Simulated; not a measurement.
## Electronic structure of HfTiO₄ in real space

Input file:

```
crystal:
  lattice:
    - [4.9658699421, 0.0, 0.0077884992]
    - [0.0, 5.035136085, 0.0]
    - [-0.8461317331, 0.0, 5.0784727176]
  atoms:
    - { symbol: Hf, position: [0.2800817346, 0.4611717355, 0.4584390739] }
    - { symbol: Hf, position: [0.7199182654, 0.9611717355, 0.5415609261] }
    - { symbol: Ti, position: [0.7256476601, 0.5559859538, 0.0367584695] }
    - { symbol: Ti, position: [0.2743523399, 0.0559859538, 0.9632415305] }
    - { symbol: O, position: [0.4488534278, 0.7468806056, 0.7353280525] }
    - { symbol: O, position: [0.5511465722, 0.2468806056, 0.2646719475] }
    - { symbol: O, position: [0.5580026534, 0.265899911, 0.7845651172] }
    - { symbol: O, position: [0.4419973466, 0.765899911, 0.2154348828] }
    - { symbol: O, position: [0.0592246342, 0.3169774178, 0.0852978301] }
    - { symbol: O, position: [0.9407753658, 0.8169774178, 0.9147021699] }
    - { symbol: O, position: [0.914939827, 0.6530843763, 0.3958497704] }
    - { symbol: O, position: [0.085060173, 0.1530843763, 0.6041502296] }
kpoints:
  mp_grid: { grid: [6, 6, 6] }
  band_path:
    path:
      - [0.0, 0.0, 0.0]
      - [0.0, 0.5, 0.0]
      - [0.0, 0.5, 0.5]
      - [0.0, 0.0, 0.5]
      - [-0.5, 0.0, 0.5]
      - [-0.5, 0.5, 0.5]
      - [-0.5, 0.5, 0.0]
      - [-0.5, 0.0, 0.0]
      - [0.3333333333, 0.0, 0.1666666667]
    npoints: 1
hamiltonian:
  xc: r2scan
scf:
  occupations: { method: fixed }
  n_extra_bands: 7
output:
  forces: true
  stress: true
  eigenvalues: true
  write_density: true
  write_potential: true
  elf: true
  volumetric_format: npy
```

Below, planes, directions and counts refer to the conventional cell (a = 4.97 Å, b = 5.04 Å, c = 5.15 Å, α = 90.00°, β = 99.37°, γ = 90.00°).

Space group P2₁; a structure from a database of computed crystals, not necessarily the ambient phase; started from the monoclinic host prototype, which need not be the ambient phase; computed without spin polarisation.

Computed with DFT, r2SCAN, plane waves, PAW.

In a PAW calculation such maps are meaningful between the atoms, not at the nuclei.

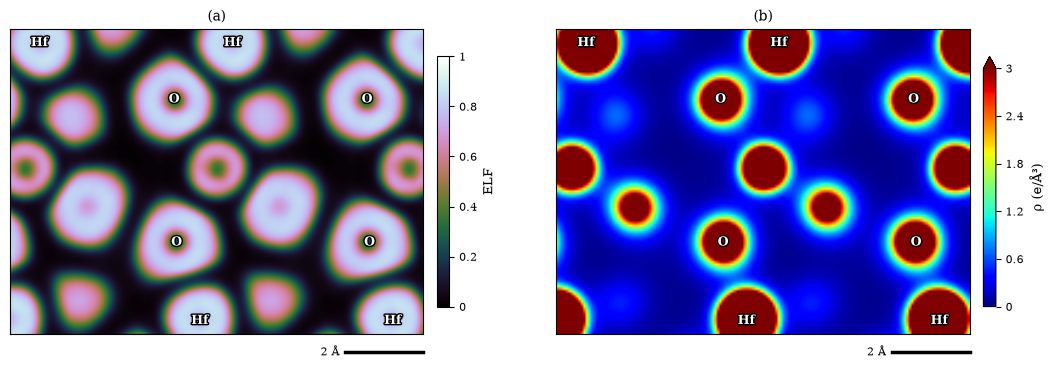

Figure 1. (a) ELF; (b) valence electron density on the (011) plane of the conventional cell.

Q: What do the fields say about this system?

A: The section cuts through Hf and O sites.
Atoms just off the plane (Ti, 0.3 Å away and O, 0.4 Å away) can leave unmarked features too.
Hf–O (2.10 Å): the density is about 0.74 e/Å³ at the midpoint; the ELF peaks at about 0.80 in the valence shell of O, 0.6 Å from its nucleus, and drops to about 0.20 between the two atoms (no shared electron pair shows on this line).
Between the atoms the lowest density in this plane is 0.03 e/Å³.
The features right at Hf lie inside the PAW spheres, where the map follows smoothed inner orbitals and isn't to be read closely.

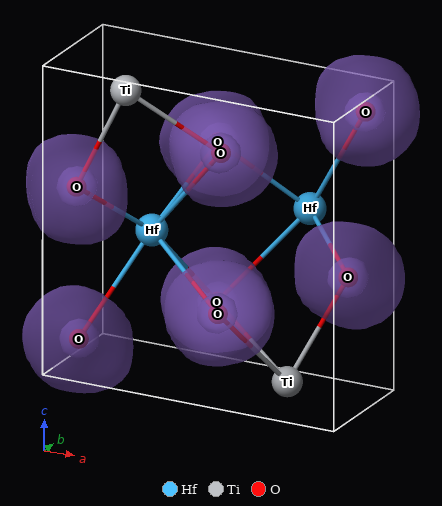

Figure 2. Isosurface of the ELF at 0.65 (purple), seen slightly off an axis. Core shells and regions of very low density are left out. Sticks mark near contacts.

Q: Identify the bonds, lone pairs and shells in this picture.

A: The surface consists of eight regions wrapped around O (the valence shell of each), counted in one cell of 12 atoms. Any copies at cell faces, edges or corners count once. Profiles from the grid: Ti–O (1.87 Å): the ELF peaks at about 0.80 in the valence shell of O, 0.6 Å from its nucleus, and is about 0.25 at the midpoint: no localised pair shows between them. Hf–O (2.03 Å): the ELF peaks at about 0.85 in the valence shell of O, 0.6 Å from its nucleus, and drops to about 0.20 between the two atoms; no shared electron pair shows on this line.

Q: Metal or insulator at this level of theory?

A: It is gapped, with a Kohn–Sham gap of 3.0 eV on the k-point mesh (the band edges may lie off the mesh, which would make the gap smaller).

The r2SCAN single point behind this (12 atoms in its input) needed 31 s on one NVIDIA H100 GPU, with 2 threads of AMD EPYC 7R13 (Zen 3). The machine was shared, so the time is rough. The program was a development build.
